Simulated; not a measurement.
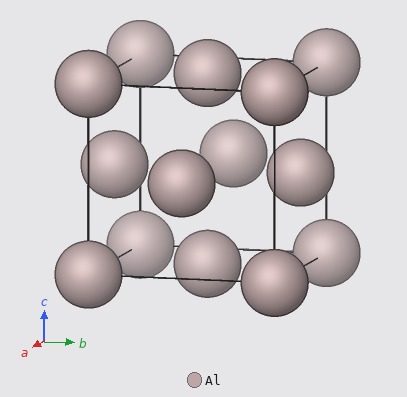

The structure above is drawn in spheres-only style and viewed slightly off an axis. Lines trace the edges of the conventional unit cell.

Al, face-centred cubic (Cu type), space group Fm-3m (No. 225), a = 4.041 Å, b = 4.041 Å, c = 4.041 Å, α = 90.00°, β = 90.00°, γ = 90.00°. Origin of the cell: a structure type filled with this element by a generator (whether the element takes this form wasn't checked). Earlier steps of the study may have refined or changed the cell and positions. It was run through an electronic-structure code as a DFT input.

This one geometry was computed with an electronic-structure code (DFT, plane waves, PAW) at three levels of theory: r2SCAN, PBEsol and PBE.

**Which level gives the highest pressure at this volume, and what does that say about its equilibrium volume?**

Highest: PBE (0.0 GPa), which points to the largest equilibrium volume. Lowest, with the smallest volume: r2SCAN (-3.0 GPa). Levels within 0.5 GPa of each other can't be told apart.

**How does the band gap change with the level of theory?**

All levels give a metal.

**Collect the results in a table.**

| level | cutoff (eV) | k-mesh of the run's cell | gap (eV) | pressure (GPa) |
| --- | --- | --- | --- | --- |
| r2SCAN | 500 | 28×28×28 | metal | -3.0 |
| PBEsol | 420 | 28×28×28 | metal | -1.5 |
| PBE | 420 | 28×28×28 | metal | 0.0 |

Gaps are taken on the k-mesh, the band path or extra points of each run.

Wall times: PBE single point, 29 s; PBEsol single point, 30 s; r2SCAN single point, 63 s. They ran on one thread of Arm Neoverse V1. Launch command: `dft run input.yaml --threads 1 --pin off --max-ram 2560MiB --backend cpu --events-out ev --progress --plain --runs-dir out`. The times give a sense of scale, and aren't a controlled comparison. The hosts were shared, so the times are rough. The program was a development build.
